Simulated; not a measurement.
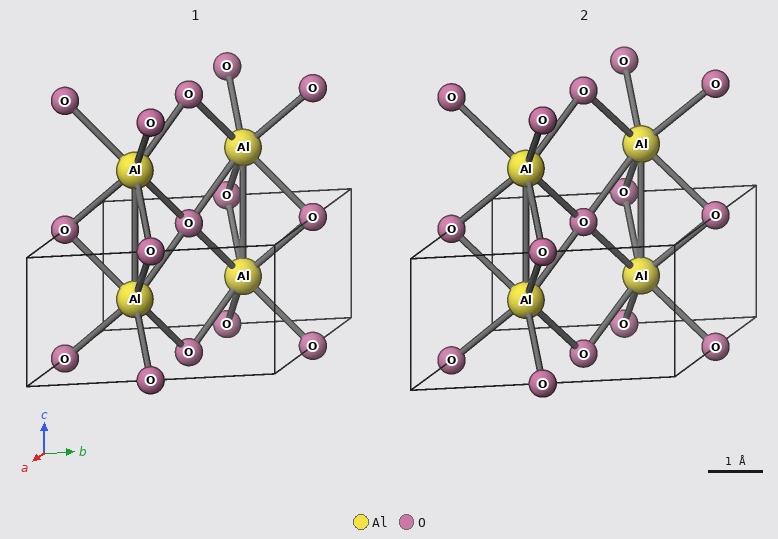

Two geometries of crystalline Al2O3 (a generated structure, set up in P6/mmm) (coarse preliminary run), drawn at one scale. One is the start of a relaxation, the other its converged end. The picture is a ball-and-stick view of the cell of the calculation, repeated 1 × 1 × 2 with one cell outlined, seen slightly off an axis.

Method: DFT PBE, scalar-relativistic, plane waves, PAW. Set-up: plane-wave cutoff 420 eV; k-point mesh 6 × 6 × 8; occupations gaussian; smearing width 0.1 eV; no spin polarisation; cell and atoms relaxed; force threshold 0.04 eV/Å; at most 70 steps.

Q: Which one is relaxed?

A: Structure 2 is the relaxed one. The energy falls by 0.775 eV per cell of the calculation in 5 accepted moves (7 points after the start). All forces vanish by symmetry, so only the cell relaxes. The pressure goes from 32.39 to 0.24 GPa. At 2 points the geometry stayed and the basis and grid were re-selected for the new cell (energy shift of 75.6 meV per cell of the calculation at most each time). The atoms keep their places relative to the cell (all moves are under 0.005 Å). The volume changes by +15.8 %, with a = b 4.745 → 5.054 Å (+6.5 %), c 2.476 → 2.528 Å (+2.1 %). Near-neighbour distances that change, for instance: Al–O 1.846 → 1.930 Å, Al–Al 2.476 → 2.528 Å. Among the angles between lasting bonds that change: Al–O–Al 95.8° → 98.2°, Al–O–Al 84.2° → 81.8°. The space group stays P6/mmm (No. 191).

Timing: the PBE cell relaxation behind this (5 atoms in its input) took 23 s of wall time on one thread of AMD EPYC 7R43 (Zen 3), with a peak memory of 0.38 GiB. Launch command: `dft run input.yaml --threads 1 --pin off --max-ram 2048MiB --backend cpu --events-out ev --progress --plain --runs-dir out`. The host was shared, so the time is rough. The program was a development build.
